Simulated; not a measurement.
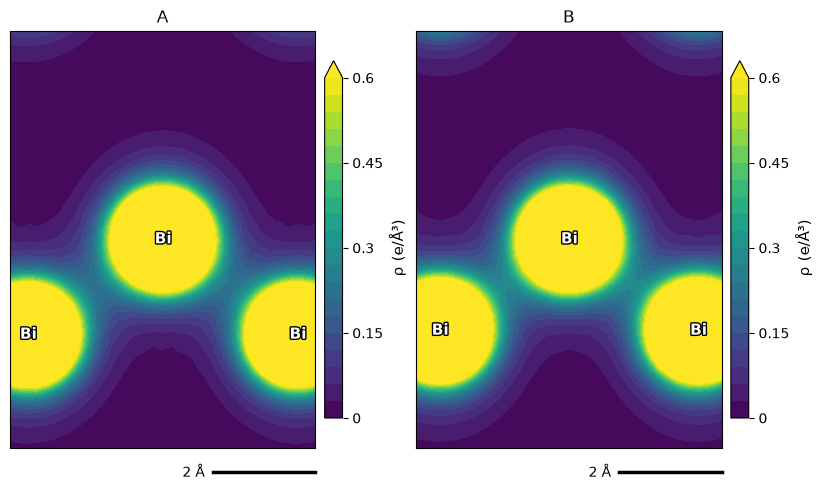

Bi. The valence electron density of two cells that differ in size, on the (11̄0) plane of each (indices in the axes of the calculation cell), at one length scale and on one colour scale: A has 51.5 Å³ an atom and B 45.3.

The calculation used DFT, BLYP, plane waves (420 eV) with PAW, scalar-relativistic.

The larger cell:

```xyz
2
Lattice="0.0000 3.7212 3.7212 3.7212 0.0000 3.7212 3.7212 3.7212 0.0000" Properties=species:S:1:pos:R:3 pbc="T T T"
Bi    0.9303    0.9303    0.9303
Bi    6.5122    6.5122    6.5122
```

The smaller cell: a = 5.043 Å, b = 5.043 Å, c = 5.043 Å, α = 60.00°, β = 60.00°, γ = 60.00°.

Q: What does the compression do to the bonding and the properties?

A: From the larger cell to the smaller, the shortest Bi–Bi contact goes from 3.22 to 3.09 Å, and the density at its midpoint from 0.23 to 0.27 e/Å³.

Timing: of two timed runs behind this (inputs of 2 atoms), the shorter took 2.1 s of wall time and the longer 4.5 s, on 2 threads of Arm Neoverse V1. For example: BLYP equation of state, 2.1 s. The hosts were shared with other jobs. The program was a development build.
